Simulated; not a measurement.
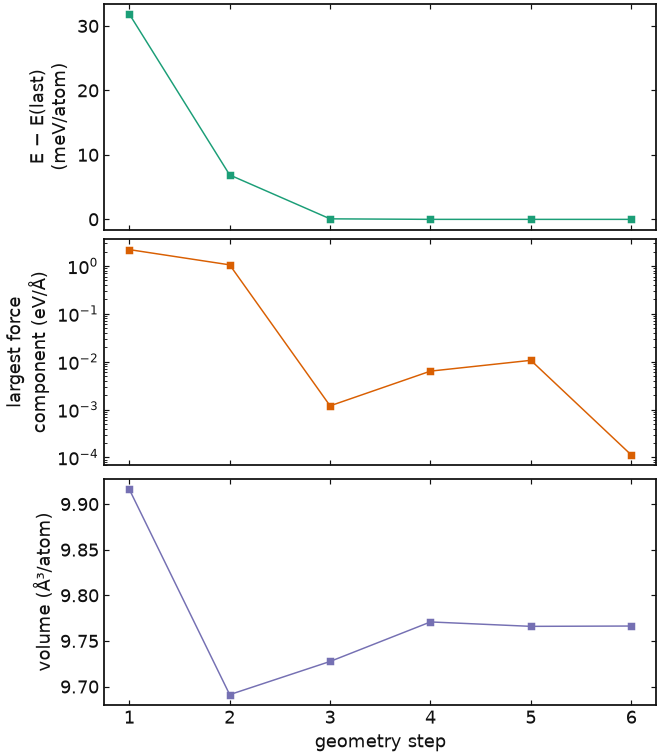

History of a geometry optimisation. The run: YB6 (Pm-3m, 7 atoms in the cell), by the program, DFT, PAW plane waves, r2SCAN; cutoff 500 eV, 8×8×8 k-mesh, Methfessel–Paxton smearing of 0.2457 eV. Atoms and cell relax. A closing SCF on a freshly chosen basis isn't drawn.

The optimisation met its thresholds at geometry 6, counting the start as the first. The energy fell by about 32 meV/atom from the first step to the last. The largest force component goes from about 2.2 eV/Å at the start to 1.1 × 10⁻⁴ eV/Å at the end. The volume shrinks from 9.92 to 9.77 Å³ per atom (−1.5 %), overshooting to 9.69 at step 2.

The run behind this (7 atoms in its input) took 44 s of wall time on 2 threads of Arm Neoverse V2. The host was shared, and the program was a development build.
